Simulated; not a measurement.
```yaml
crystal:
  lattice:
    - [6.94578, 0.00000, 0.00000]
    - [0.00000, 6.94578, 0.00000]
    - [0.00000, 0.00000, 6.94578]
  atoms:
    - { symbol: Nb, position: [0.00000, 0.00000, 0.00000] }
    - { symbol: Nb, position: [0.50000, 0.50000, 0.00000] }
    - { symbol: Nb, position: [0.50000, 0.00000, 0.50000] }
    - { symbol: Nb, position: [0.00000, 0.50000, 0.50000] }
    - { symbol: Nb, position: [0.25000, 0.25000, 0.25000] }
    - { symbol: Nb, position: [0.75000, 0.75000, 0.25000] }
    - { symbol: Nb, position: [0.75000, 0.25000, 0.75000] }
    - { symbol: Nb, position: [0.25000, 0.75000, 0.75000] }
    - { symbol: Cr, position: [0.62500, 0.12500, 0.12500] }
    - { symbol: Cr, position: [0.12500, 0.62500, 0.12500] }
    - { symbol: Cr, position: [0.12500, 0.12500, 0.62500] }
    - { symbol: Cr, position: [0.62500, 0.62500, 0.62500] }
    - { symbol: Cr, position: [0.62500, 0.37500, 0.37500] }
    - { symbol: Cr, position: [0.12500, 0.87500, 0.37500] }
    - { symbol: Cr, position: [0.12500, 0.37500, 0.87500] }
    - { symbol: Cr, position: [0.62500, 0.87500, 0.87500] }
    - { symbol: Cr, position: [0.87500, 0.37500, 0.12500] }
    - { symbol: Cr, position: [0.37500, 0.87500, 0.12500] }
    - { symbol: Cr, position: [0.37500, 0.37500, 0.62500] }
    - { symbol: Cr, position: [0.87500, 0.87500, 0.62500] }
    - { symbol: Cr, position: [0.87500, 0.12500, 0.37500] }
    - { symbol: Cr, position: [0.37500, 0.62500, 0.37500] }
    - { symbol: Cr, position: [0.37500, 0.12500, 0.87500] }
    - { symbol: Cr, position: [0.87500, 0.62500, 0.87500] }
```

Space group Fd-3m; a generated structure, not necessarily the stable one; computed pressure about −8 GPa in this cell; computed without spin polarisation.

Theory: DFT PBEsol, scalar-relativistic, plane waves, PAW.

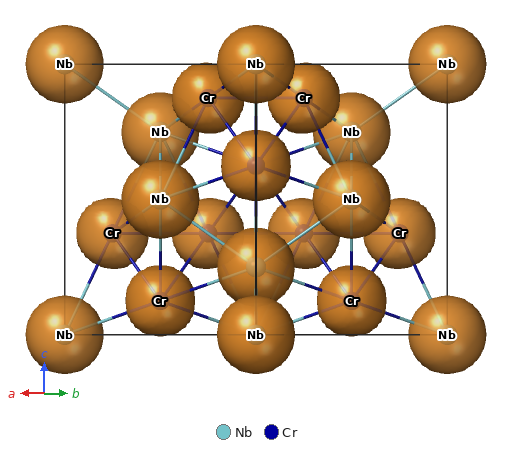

NbCr$_{2}$. Isosurface of the valence pseudo-density at 0.6 e/Å³ (orange), seen along [110]. Sticks mark near contacts.

### How is the density connected at this value?

At this value the density breaks into separate islands; it holds about 75 % of the electrons treated as valence (semicore included). It bridges none of the near contacts. It is pinched off along the shortest Cr–Cr (2.46 Å), Nb–Cr (2.88 Å) and Nb–Nb (3.01 Å) contacts. On the grid the lowest density along these lines, outside the cores, is 0.39 e/Å³ (Cr–Cr, 2.46 Å), 0.26 e/Å³ (Nb–Cr, 2.88 Å) and 0.23 e/Å³ (Nb–Nb, 3.01 Å).

### Does the calculation give a band gap?

It has no gap at the Fermi level at this level of theory.

### Which way does charge flow, and how much by Bader's partition?

Electrons move from Nb towards Cr. Bader charges: Nb +0.63 and Cr −0.32 e.

Time and hardware: the PBEsol single point behind this (6 atoms in its input) took 53 s on one thread of Arm Neoverse V1, with a peak memory of 0.49 GiB. The command was `dft run input.yaml --threads 1 --pin off --max-ram 2560MiB --backend cpu --events-out ev --progress --plain --runs-dir out`. The host was shared, and the program was a development build.
